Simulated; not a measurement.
# Run report: CuCl, band-structure calculation

System: CuCl (F-43m, 2 atoms in the cell).
Method: DFT, r2SCAN, plane waves, PAW, no spin polarisation.

The structure was built on a prototype by a generator. The geometry comes from this level: r2SCAN (a point of a series of strains). It belongs to a series of runs on one base structure; here: hydrostatic strain +6.0%.

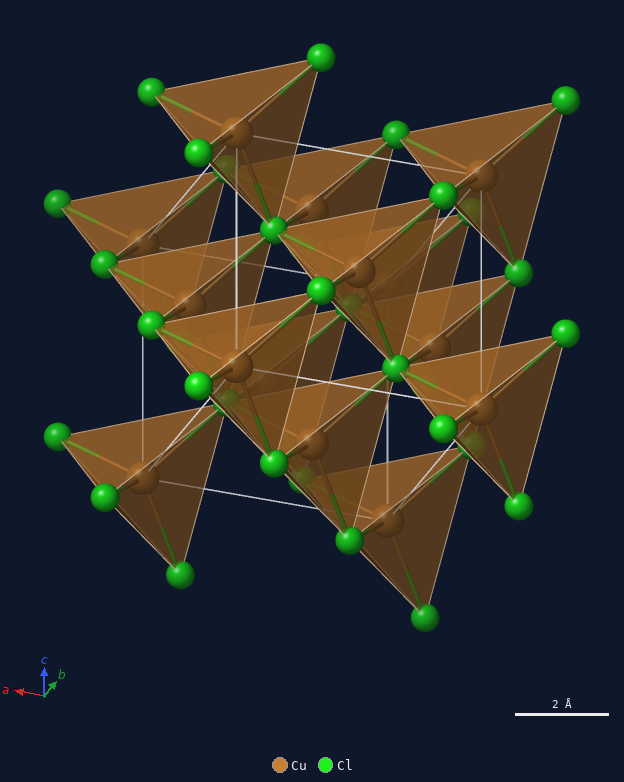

Fig. 1: The structure as given in the input (polyhedral view of the cell 4 times as large as that of the calculation, set on its symmetry axes, seen at an oblique angle; polyhedra are completed across the faces of the cell).

Input file:
```yaml
crystal:
  lattice:
    - [0.0, 2.8386779235, 2.8386779235]
    - [2.8386779235, 0.0, 2.8386779235]
    - [2.8386779235, 2.8386779235, 0.0]
  atoms:
    - { symbol: Cu, position: [0.0, 0.0, 0.0] }
    - { symbol: Cl, position: [0.25, 0.25, 0.25] }
kpoints:
  mp_grid: { grid: [8, 8, 8] }
  band_path:
    path:
      - [0.0, 0.0, 0.0]
      - [-0.5, -0.5, 0.0]
      - [-0.375, -0.375, 0.25]
      - [-0.375, 0.0, 0.375]
      - [0.0, 0.0, 0.5]
      - [-0.5, -0.25, 0.25]
    npoints: 1
hamiltonian:
  xc: r2scan
scf:
  occupations: { method: fixed }
  n_extra_bands: 4
output:
  forces: true
  stress: true
  eigenvalues: true
```

Command:
```bash
dft run input.yaml --threads 4 --pin off --max-ram 3686MiB --backend cpu --events-out ev --progress --plain --runs-dir out
```

Output:
```
scf.n_extra_bands = 4 over 13 filled bands (N_el = 26.0): the run solves 17 bands
Engine: dft, aarch64-unknown-linux-gnu
Pseudopotentials: kind: paw
Pseudopotential: Cu, paw, valence charge 19, recommended cutoff 500 eV (meta_gga), Cu.paw
Pseudopotential: Cl, paw, valence charge 7, recommended cutoff 500 eV (meta_gga), Cl.paw
Functional definition: r2SCAN
  parameter k0 = 0.174
  parameter k1 = 0.065
  parameter a1 = 4.9479
  exchange = r2scan_x(k0 = k0, k1 = k1, a1 = a1)
  correlation = r2scan_c
Crystal: 2 atoms, lattice volume = 45.749 Å³
Basis set: ecut = 500 eV, 1211 PW (Γ), exchange–correlation on 120×120×120 points (64 copies of the dense FFT grid, shifted against one another)
Bands: 17, of which v1, the nominal top of the filled ones, is band 13 counted from 1 (12 counted from 0)
Symmetry: 24 space group operations
Space group: F-43m (ITA 216), of the structure as read, at distance tolerance 3.6e-5 Å
k-points: 29 of 512 (time reversal used)
Non-local potential: Cu, projectors of the file, l = 0: 3, l = 1: 2, l = 2: 3, l = 3: 1
Non-local potential: Cl, projectors of the file, l = 0: 2, l = 1: 2, l = 2: 2
PAW form: soft (Blöchl's): semilocal exchange-correlation on the pseudo side does not see the compensation charge
PAW frozen core: Cu, regenerated for the run's functional (the file was generated under x = pbe(κ = 0.804, μ = 0.2195149727645171), c = pbe(β = 0.06672455060314922))
PAW frozen core: Cl, regenerated for the run's functional (the file was generated under x = pbe(κ = 0.804, μ = 0.2195149727645171), c = pbe(β = 0.06672455060314922))
PAW one-centre angular grid: Cu, 590 points (default); XC on 160 Gauss nodes
PAW one-centre angular grid: Cl, 302 points (default); XC on 160 Gauss nodes
Initial density: superposition of atomic densities (neutral atoms: chi_scale 0, normalization atom), corrected by the library's trained network
Initial wavefunctions: pseudopotential atomic-orbital guess
Functional: x = r2scan, c = r2scan; τ floored in thin density (d = 2e-4 eV/Å³)
SCF iter   1: F=—  HF=-7715.719235 eV  |F-HF|=—  |Δ(HF+E_count)|=         —  Δρ=2.61e-2  dr2=1.78e-1  dr2_τ=1.53e-3  ethr=1.77e-3  ⟨swp⟩=5.1  Hψ=2224  notcnv=0  defer=53
preconditioner: auto → none  [insulator: Δε(μ)=1.020 eV  Ē_g=10.468 eV  n_scr=14 (ndim 8)  ℏωp=23.3 eV  f_vac=0.191  ε∞_Penn≈6.0]
SCF iter   2: F=—  HF=-7715.746393 eV  |F-HF|=—  |Δ(HF+E_count)|=   2.72e-2  Δρ=2.54e-2  dr2=1.92e-1  dr2_τ=1.94e-3  ethr=6.86e-4  ⟨swp⟩=2.3  Hψ=1142  notcnv=0  defer=56
SCF iter   3: F=—  HF=-7715.689185 eV  |F-HF|=—  |Δ(HF+E_count)|=   5.72e-2  Δρ=3.32e-3  dr2=2.55e-3  dr2_τ=4.29e-5  ethr=6.86e-4  ⟨swp⟩=2.0  Hψ=930  notcnv=0  defer=56
SCF iter   4: F=—  HF=-7715.689820 eV  |F-HF|=—  |Δ(HF+E_count)|=   6.35e-4  Δρ=1.20e-3  dr2=4.77e-4  dr2_τ=1.23e-5  ethr=9.83e-6  ⟨swp⟩=2.9  Hψ=809  notcnv=0  defer=56
SCF iter   5: F=—  HF=-7715.689729 eV  |F-HF|=—  |Δ(HF+E_count)|=   9.11e-5  Δρ=4.68e-4  dr2=7.89e-5  dr2_τ=4.40e-7  ethr=1.84e-6  ⟨swp⟩=2.2  Hψ=680  notcnv=0  defer=56
SCF iter   6: F=—  HF=-7715.689708 eV  |F-HF|=—  |Δ(HF+E_count)|=   2.13e-5  Δρ=3.64e-5  dr2=7.74e-7  dr2_τ=7.06e-8  ethr=3.04e-7  ⟨swp⟩=2.0  Hψ=637  notcnv=0  defer=1
SCF iter   7: F=-7715.689708 eV  HF=-7715.689708 eV  |F-HF|=3.08e-9  |Δ(HF+E_count)|=   8.48e-8  Δρ=6.13e-6  dr2=7.06e-9  dr2_τ=4.17e-10  ethr=3.85e-10  ⟨swp⟩=7.1  Hψ=2438  notcnv=0
SCF 1 converged in 7 iterations: F = -7715.689708 eV  dr2 = 7.06e-9
  greatest PAW one-centre occupation: 1.000 electrons in one spin orbital (limit 2), on the Cu atom at site 0 (counted from 0), in its partial waves of l = 1
NSCF: frozen V_eff on 6 k-points
SCF converged after 7 iterations
Free energy (F): -7715.689708 eV
Harris-Foulkes:  -7715.689708 eV  (|F-HF|=3.08e-9)
Internal energy: -7715.689708 eV  (E = F + TS)
E sigma→0 (E₀):  -7715.689708 eV
Fermi energy:    5.393943 eV
--- Per-component energies (eV) ---
  E_band       = -582.285201
  E_kinetic    = 459.326187
  E_local      = -6110.286420  (includes V_loc(G=0)·N_el)
  E_nonlocal   = 446.868547
  E_hartree    = 2691.637613
  E_xc         = -183.175430
  E_vxc        = -251.821266  (∫ρ·V_xc dr)
  E_paw        = -2365.216476  (= ΣΔE_a)
  E_vpaw       = -524.757560  (= ΣTr[D̂ρ^β])
  E_aug_tail   = 0.000167  (compensation charges beyond the density's cutoff)
  E_vtau       = 15.112172  (kinetic-family band-sum trace: ∫τ·v_τ [+ j·A + Jᵃ·Aᵃ] dr)
  E_ewald      = -2654.406381
  E_core_change = -0.437515  (= ΣΔE_core)
  E_smearing   = -0.000000  (= −TS)
  E_closure    = -0.000000  (closes the sum)
  Σ components = -7715.689708   (vs F -7715.689708, Δ=0.00e0)
--- Forces (eV/Å), atoms counted from 1 ---
  atom   1  Cu    -0.00000000     0.00000000     0.00000000
  atom   2  Cl    -0.00000000     0.00000000    -0.00000000
  max |Σ_I F_I| component: 1.92e-16 eV/Å
--- Stress (GPa, compression-positive) ---
       -6.381521       0.000000      -0.000000
        0.000000      -6.381521       0.000000
       -0.000000       0.000000      -6.381521
  P = ⅓ Tr σ = -6.3815 GPa (-63.815 kbar)
--- Band table (eV; the first three rows and the last of 29) ---
  k-point 0: bands = ["-109.0120", "-64.9054", "-64.9054", "-64.9054", "-11.7142", "0.8326", "0.8326", "0.8326", "4.3306", "4.3306", "5.3939", "5.3939", "5.3939", "6.0658", "12.5381", "12.5381", "12.5381"]
  k-point 1: bands = ["-109.0120", "-64.9054", "-64.9054", "-64.9054", "-11.6718", "0.5683", "0.8317", "0.8317", "4.3246", "4.3246", "5.1396", "5.3433", "5.3433", "6.6347", "12.1189", "12.7084", "12.7084"]
  k-point 2: bands = ["-109.0119", "-64.9055", "-64.9054", "-64.9054", "-11.5665", "0.0190", "0.8280", "0.8280", "4.3258", "4.3258", "4.7985", "5.2145", "5.2145", "7.6089", "11.6120", "12.9565", "12.9565"]
  k-point 28: bands = ["-109.0119", "-64.9056", "-64.9055", "-64.9055", "-11.3115", "-0.1719", "0.1167", "0.5992", "4.2117", "4.2604", "4.4604", "4.5896", "4.8476", "10.4290", "10.6062", "12.9196", "13.2881"]
```

File bands.tsv:
```
# k_distance	band_0	band_1	band_2	band_3	band_4	band_5	band_6	band_7	band_8	band_9	band_10	band_11	band_12	band_13	band_14	band_15	band_16
# fermi_ev = 5.393943
# lock_threshold_ev = 1e-6
# [0, 0, 0] at k_distance = 0.000000
# [-0.5, -0.5, 0] at k_distance = 1.106710
# [-0.375, -0.375, 0.25] at k_distance = 1.497991
# [-0.375, 0, 0.375] at k_distance = 2.175709
# [0, 0, 0.5] at k_distance = 2.853428
# [-0.5, -0.25, 0.25] at k_distance = 3.635990
# levels_relative_to = fermi_ev
# free_energy_ev = -7715.689708
# largest_residual_norms_ev = 1.623e-3 3.864e-4 4.217e-4 4.656e-4 7.267e-4 7.556e-4 8.130e-4 1.035e-3 1.346e-3 7.340e-4 7.478e-4 1.089e-3 1.436e-3 8.839e-4 7.078e-4 1.937e-3 1.849e-3
0.000000	-114.405907	-70.299343	-70.299343	-70.299343	-17.108184	-4.561373	-4.561373	-4.561373	-1.063349	-1.063349	0.000000	0.000000	0.000000	0.671884	7.144200	7.144200	7.144200
1.106710	-114.405893	-70.299556	-70.299427	-70.299427	-16.707034	-5.985650	-4.734628	-4.734628	-1.144320	-0.972347	-0.926171	-0.777992	-0.777992	3.778981	4.540233	8.460586	10.702187
1.497991	-114.405891	-70.299524	-70.299466	-70.299411	-16.714333	-5.719871	-5.173972	-4.672444	-1.223145	-1.009644	-0.946602	-0.725606	-0.618673	4.441269	5.050302	7.929628	9.267554
2.175709	-114.405891	-70.299524	-70.299466	-70.299411	-16.714333	-5.719871	-5.173972	-4.672444	-1.223145	-1.009644	-0.946602	-0.725606	-0.618673	4.441269	5.050302	7.929628	9.267554
2.853428	-114.405898	-70.299557	-70.299380	-70.299380	-16.804423	-6.026466	-4.574825	-4.574825	-1.009433	-1.009433	-0.978208	-0.399602	-0.399602	3.057247	6.540947	7.464301	7.464301
3.635990	-114.405885	-70.299511	-70.299470	-70.299426	-16.705457	-5.565824	-5.277209	-4.794715	-1.182273	-1.133563	-0.933524	-0.804328	-0.546325	5.035089	5.212262	7.525684	7.894198
```

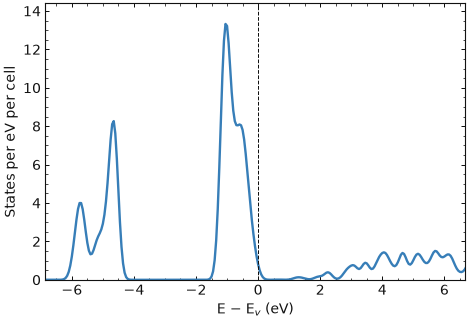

Fig. 2: Density of states (the curve is built from the levels of the k mesh with Gaussians 0.3 eV wide, which also blur the band edges), with energies from the valence-band top. There is a gap of 0.67 eV on the k-point mesh. Small ripples come from the finite k-point mesh.

Key numbers:

| quantity | value |
| --- | --- |
| outcome | converged |
| space group (tolerance 0.01 Å) | F-43m (216) |
| electrons treated | 26 |
| free energy | −7715.6897 eV |
| Fermi energy | 5.394 eV |
| gap on the k-point mesh | 0.67 eV |
| pressure | −6.38 GPa |
| largest force (length of the vector) | under 0.001 eV/Å |
| hardware | 4 threads of Arm Neoverse N1, 90 GiB of memory available, shared host |
| wall time | 3.3 s (CPU time 11 s) |
| peak memory | 0.51 GiB |

Remarks:

The cell is under a tension of 6.4 GPa at this level, so it is not at its equilibrium volume.
